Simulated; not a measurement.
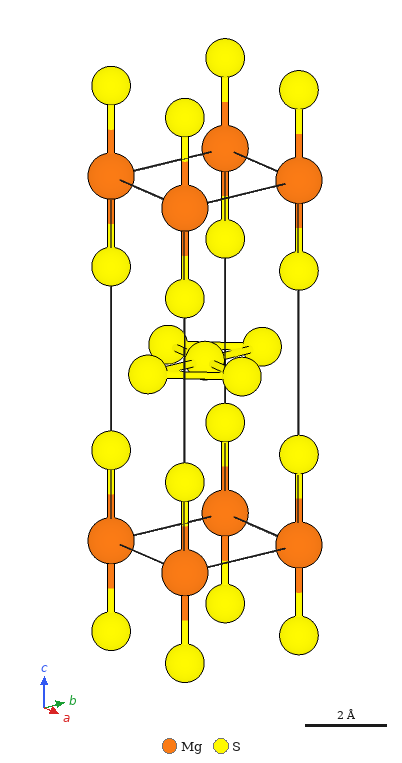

Shown here is a ball-and-stick view of the crystal, taken slightly off an axis. The conventional unit cell is outlined; an atom on or near a face, edge or corner is repeated at each equivalent position. Finite groups of bonded atoms are drawn whole. Cell: a = 4.70 Å, b = 4.70 Å, c = 9.22 Å, α = 90.00°, β = 90.00°, γ = 120.00°.

The initial geometry was a random cell made by a generator, so it need not be a real form of the compound. Earlier steps of the study, as a rule a relaxation of our own, may have changed the cell and positions, so they can lie some per cent off the listed ones. It went into a calculation with the program.

Question: In words:

Answer: The material is MgS5. The lattice is primitive hexagonal and the space group P6/mmm (No. 191). One cell contains 1 Mg, 5 S, 6 atoms in all. Mg is linked to two S in a linear arrangement at about 2.3 Å. S takes two kinds of site: 3g with four S at about 2.4 Å; 2e with one Mg at about 2.3 Å.

The calculation used DFT PBE, scalar-relativistic, plane waves, PAW, with a kinetic-energy cutoff of 420 eV, k-points on a 12×12×4 grid, Gaussian smearing of 0.1 eV, no spin polarisation.

Question: Is it conducting or gapped at this level?

Answer: No gap: in this calculation bands cross the Fermi level.

Question: State the Bader charges by element.

Answer: Mg +1.50 e; S -0.90 to +0.10 e.

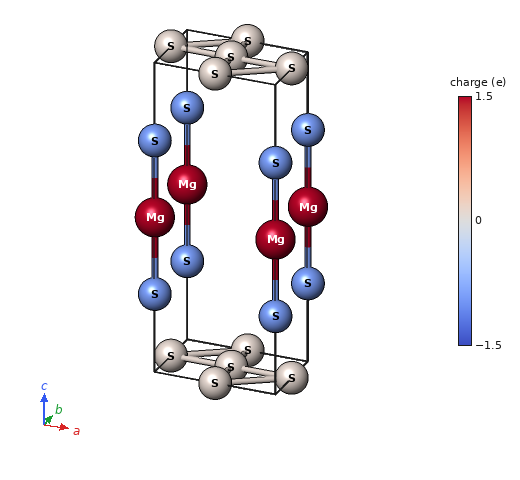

The atoms coloured by those charges. The run's cell of 6 atoms is drawn, so axes and origin can differ from the first picture.

Question: Is this the optimised geometry for these settings?

Answer: Yes. All forces vanish to within 0.01 eV/Å. The pressure is 0.0 GPa, close to zero.

Timing: the PBE single point behind this (6 atoms in its input) took 78 s (wall time) on one thread of Arm Neoverse V1, with a peak memory of 0.7 GiB. Command: `dft run input.yaml --threads 1 --pin off --max-ram 2560MiB --backend cpu --events-out ev --progress --plain --runs-dir out`. The host was shared, and the program was a development build.
